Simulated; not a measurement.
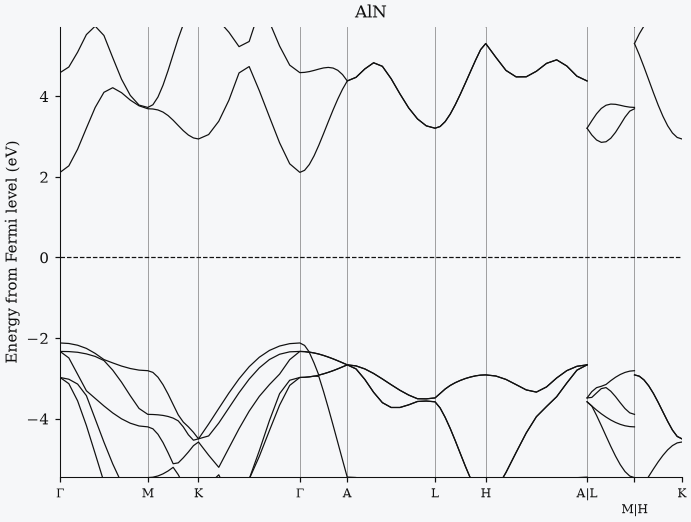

What does this figure show?

Band structure of wurtzite AlN, space group P6_3mc (No. 186), 4 atoms in the cell, relaxed with r2SCAN (a = 3.107 Å, c = 4.979 Å (hexagonal axes)). Method: PBE, built-in PAW set, no spin polarisation, no spin-orbit coupling, 12×12×6 k mesh, 420 eV cutoff, Fermi-Dirac smearing of 0.02 eV. Energies are counted from the Fermi level.

The material is gapped. The gap along this path is 4.23 eV and direct: both edges lie at Γ. The top valence level at Γ is a single band, not degenerate (spin aside). The top valence band spans 2.4 eV and the lowest conduction band 3.2 eV. The direct gaps are 7.04 eV at A, 4.23 eV at Γ and 6.50 eV at M.

LDA, GGA and most meta-GGA functionals understate gaps. The cell is at 5 GPa in this functional.

Cost: the PBE band structure behind this (4 atoms in its input) needed 2.1 s of wall time on 4 threads of Intel Xeon Platinum 8259CL (Skylake/Cascade Lake), with a peak memory of 0.43 GiB. The host was shared, and the program was a development build.
